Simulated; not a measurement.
System: fluorite-type CdBr2, space group Fm-3m (No. 225), 3 atoms in the primitive cell, relaxed with r2SCAN; cubic a = 6.941 Å. Starting point: PBE, built-in PAW set, no spin polarisation, no spin-orbit coupling, 4×4×4 k mesh, 420 eV cutoff, fixed occupations. Many-body step: G0W0 with empty bands 135, screening cutoff 80 eV and frequency treatment contour deformation.

In PBE the smallest gap over these k points is 0.31 eV, with direct gaps of 1.22 eV at Γ, 1.88 eV at X and 2.50 eV at W.

What does G0W0 give?

Answer. Over the k points that were corrected, the smallest gap goes from 0.31 eV in PBE (X to Γ) to 1.17 eV in G0W0 (W to Γ), a change of +0.86 eV. Counted from the valence top, the lowest empty level moves by +0.86 eV at Γ, +0.87 eV at X and +0.99 eV at W; over the 5 points that were corrected the shifts run from +0.86 to +0.99 eV: a spread of 0.13 eV on a mean of 0.92 eV, so one scissor shift describes this level well. The quasiparticle weight (renormalisation factor) lies between 0.70 and 0.77 for the top filled and first empty levels.

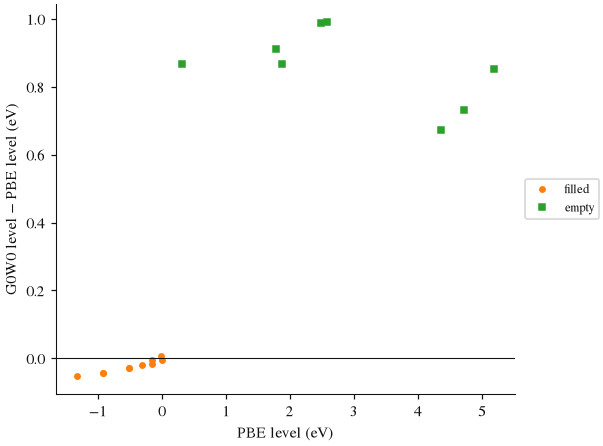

Change of each level from PBE to G0W0 against its PBE energy, both sets counted from their own valence top.

| k point | PBE direct gap (eV) | G0W0 direct gap (eV) |
| --- | --- | --- |
| Γ | 1.22 | 2.13 |
| X | 1.88 | 2.75 |
| W | 2.50 | 3.48 |

The filled d shell of Cd makes such GW gaps lie low. The GW screening of so narrow a gap isn't settled on this k mesh. Spin-orbit coupling is left out, which matters for Br. The k mesh is thin for GW. The cell was built by a generator and needn't be a form met in nature. Bands, cutoffs and mesh are finite, so these values aren't at the basis limit.

Run time: the run behind this (3 atoms in its input) took 74 s of wall time on 2 threads (processor not recorded). The command was `dft run input.yaml --threads 2 --pin off --max-ram 3686MiB --backend cpu --events-out ev --progress --plain --runs-dir out`. The program was a development build.
